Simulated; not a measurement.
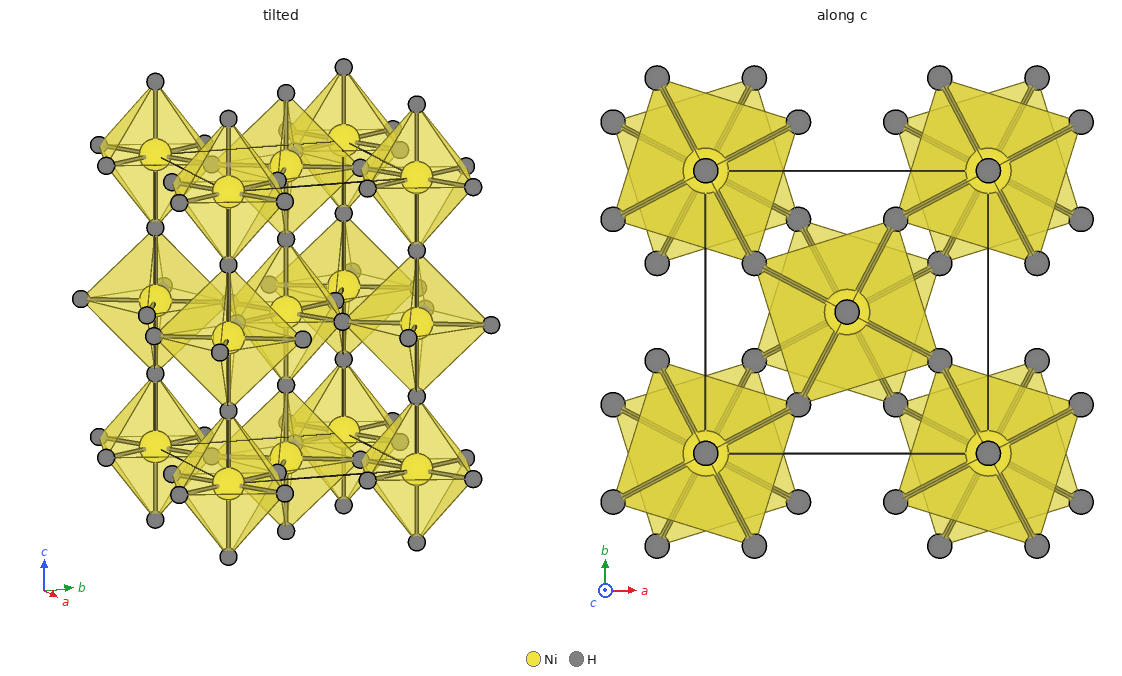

An orthographic polyhedral view of the structure, slightly off an axis and along the c axis. The edges of the conventional unit cell are marked. Some neighbours outside the box are added. Cell: a = 4.24 Å, b = 4.24 Å, c = 6.25 Å, α = 90.00°, β = 90.00°, γ = 90.00°.

Starting structure: a structure type filled with these elements by a generator (whether the compound takes this form wasn't checked). Earlier steps of the study, as a rule a relaxation of our own, may have changed the cell and positions, so they can lie some per cent off the listed ones. It was run through an electronic-structure code as a DFT input.

Summary of the structure:

Formula: NiH3. Symmetry: I4/mcm (No. 140), body-centred tetragonal lattice. In the cell are 4 Ni, 12 H, which makes 4 formula units. The polyhedra are NiH6 octahedra; they share corners. About every Ni there are six H in an octahedral arrangement at about 1.6 Å. Each H has two Ni at about 1.6 Å. The bonds build a three-dimensional framework.

All computed values are from the program, DFT PBE, scalar-relativistic, plane waves, PAW. Settings: plane waves up to 420 eV, k-points about 0.17 Å⁻¹ apart, Gaussian smearing of 0.1 eV, no spin polarisation (a spin-restricted run, not always the ground state).

Is the electronic structure metallic or gapped?

No gap: in this calculation bands cross the Fermi level.

List the Bader charges.

Ni +0.53 e; H -0.18 e.

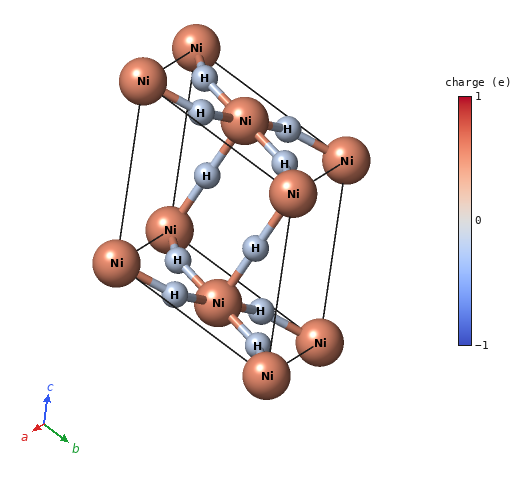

The atoms coloured by those charges. The run's cell of 8 atoms is drawn in a reduced setting, so axes and origin can differ from the first picture.

Does the calculation find this structure at rest?

Yes. All forces vanish to within 0.01 eV/Å. The pressure is 0.0 GPa, close to zero.

Time and hardware: the PBE single point behind this (8 atoms in its input) took 2.7 min of wall time on one thread of Intel Xeon at 2.7 GHz, with a peak memory of 0.67 GiB. The command was `dft run input.yaml --threads 1 --pin off --max-ram 2560MiB --backend cpu --events-out ev --progress --plain --runs-dir out`. The host was shared, and the program was a development build.
